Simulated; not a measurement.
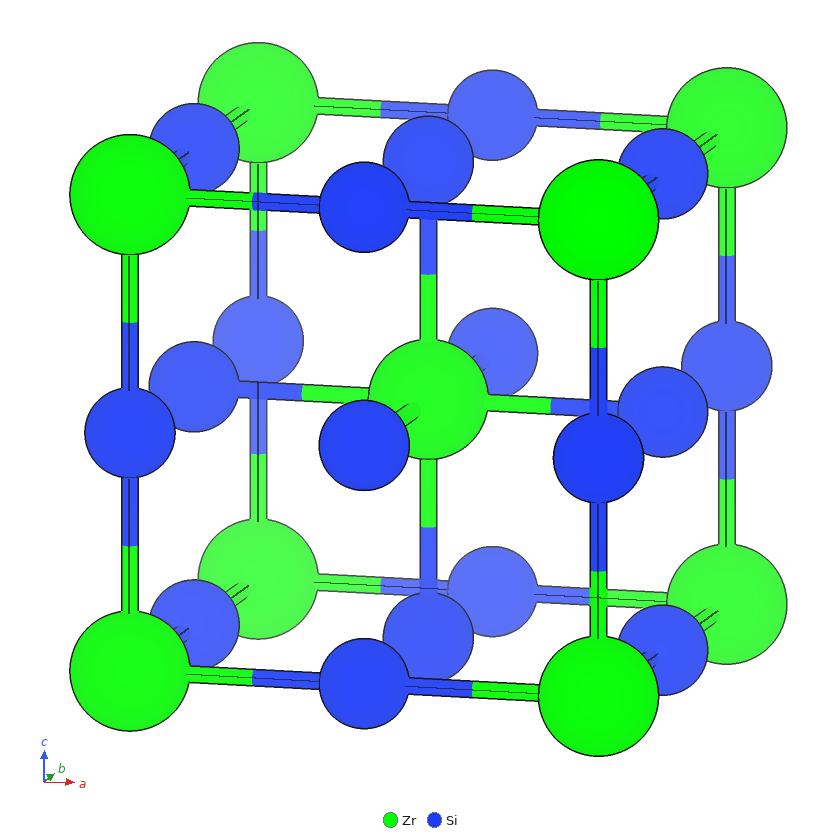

This ball-and-stick model is shown slightly off an axis. The box is the conventional unit cell; atoms on or close to its faces, edges and corners are drawn wherever they repeat. Cell: a = 5.39 Å, b = 5.39 Å, c = 5.39 Å, α = 90.00°, β = 90.00°, γ = 90.00°.

Provenance: a random cell made by a generator, so it need not be a real form of the compound. Earlier steps of the study may have refined or changed the cell and positions. The program was used for an electronic-structure calculation on it.

> In words:

The structure is one of ZrSi$_{3}$. Its lattice is body-centred cubic, its space group Im-3m (No. 229). The cell has 8 atoms, namely 2 Zr, 6 Si. Each Zr has six Si in an octahedral arrangement at about 2.7 Å. Around each Si lie two Zr in a linear arrangement at about 2.7 Å. The bonds build a three-dimensional framework.

Computational set-up: DFT PBE, scalar-relativistic, plane waves, PAW, 420 eV cutoff, k-points about 0.14 Å⁻¹ apart, Gaussian smearing of 0.1 eV, no spin polarisation.

> What does the calculation say: metal or gapped?

No gap: in this calculation bands cross the Fermi level.

> How are the electrons shared out in a Bader analysis?

Zr +1.44 e; Si -0.48 e.

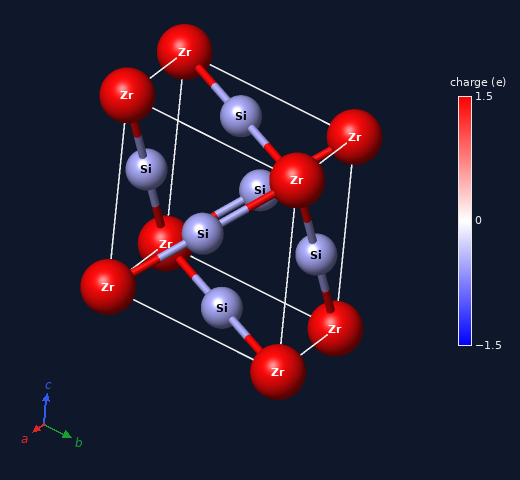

The atoms coloured by those charges. The run's cell of 4 atoms is drawn, so axes and origin can differ from the first picture.

> Does this geometry sit at a stationary point of the energy?

Yes. All forces vanish to within 0.01 eV/Å. The pressure is 0.0 GPa, close to zero.

Cost: the PBE single point behind this (4 atoms in its input) took 47 s of wall time on one thread of Arm Neoverse V1, with a peak memory of 0.4 GiB. Command: `dft run input.yaml --threads 1 --pin off --max-ram 2048MiB --backend cpu --events-out ev --progress --plain --runs-dir out`. The host was shared with other jobs. The program was a development build.
